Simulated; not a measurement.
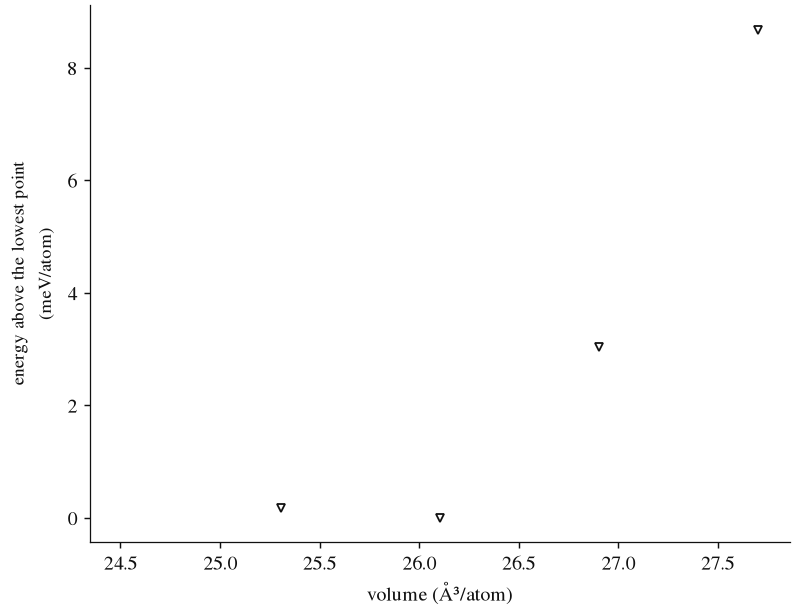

The picture above shows the energy above the lowest point against volume for CsO, space group Fm-3m (No. 225) (one of a set of cubic test structures, which need not be the stable phase).

How it was computed, with a development build: equation of state of a cubic crystal from periodic Kohn-Sham density functional theory without spin, third-order Birch-Murnaghan fit to the free energies; pressure corrected for the finite basis. Level: r2SCAN.

| setting | value |
| --- | --- |
| structure type | rock salt |
| atoms in cell | 2 |
| space group number | 225 |
| lattice centring | face-centred primitive |
| k mesh | 10×10×10 |
| occupation method | Fermi–Dirac |
| occupation width | 0.1 eV |
| wave cutoff | 700 eV |
| datasets | hard PAW |
| density tolerance | 1e−09 eV |
| bands | 17 |
| density cutoff ratio | 4 |
| search for lower states | default |
| xc grid level | 2 |

The point at volume 24.51 Å³/atom is left out of the plot. What does the calculation give there?

```json
{"volume (Å³/atom)": "24.51", "energy above the lowest point (meV/atom)": "4.29"}
```

Note: cubic model structure, not the ambient form; no spin polarisation, a magnetic state may lie lower; pseudopotentials made with PBE, not this functional.
